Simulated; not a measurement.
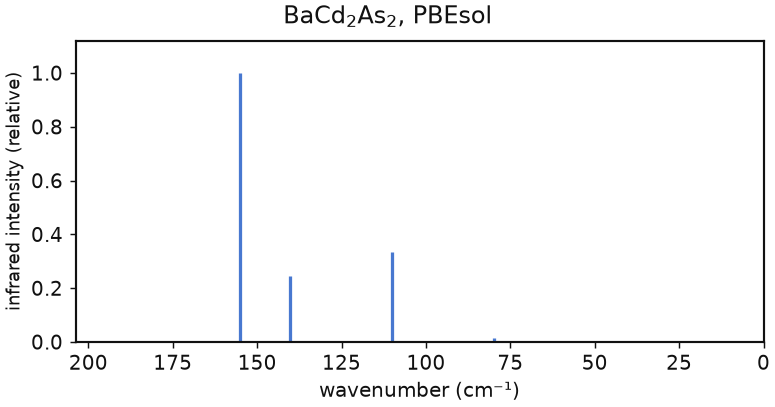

Figure. Infrared spectrum of the zone-centre phonons for BaCd₂As₂, space group P-3m1 (No. 164) (cell built by us, not taken from a database). The spectrum is scaled to its strongest line. These are zero-field (TO) frequencies; inactive modes don't show.

The strongest infrared line is at 155.2 cm⁻¹, followed by 110.2 (33 % of it) and 140.2 (25 % of it).

Calculation: perturbation theory at the zone centre of a relaxed insulator, optical modes (intensities summed over a level), dielectric tensors and Born charges, a negative frequency is imaginary, spin-unpolarised plane waves. Level: PBEsol.

```
            setting   value
periodic directions       3
         potentials     PAW
        wave cutoff  420 eV
             k mesh   6×6×4
```

The given structure:
```
CELL_PARAMETERS angstrom
4.49778 0.00000 0.00000
-2.24889 3.89519 0.00000
0.00000 0.00000 7.59656
ATOMIC_POSITIONS crystal
Ba 0.00000 0.00000 0.00000
Cd 0.33333 0.66667 0.62966
Cd 0.66667 0.33333 0.37034
As 0.33333 0.66667 0.26125
As 0.66667 0.33333 0.73875
```

Keep in mind: response not fully shown to be converged on the k mesh.

Time and hardware: the PBEsol phonon run behind this needed 2.6 min on 4 threads of Intel Xeon Platinum 8375C (Ice Lake), with a peak memory of 4.7 GiB. Launch command: `dft run input.yaml --threads 4 --pin off --max-ram 7372MiB --backend cpu --events-out ev --progress --plain --runs-dir out`. The host was shared, and the program was a development build.
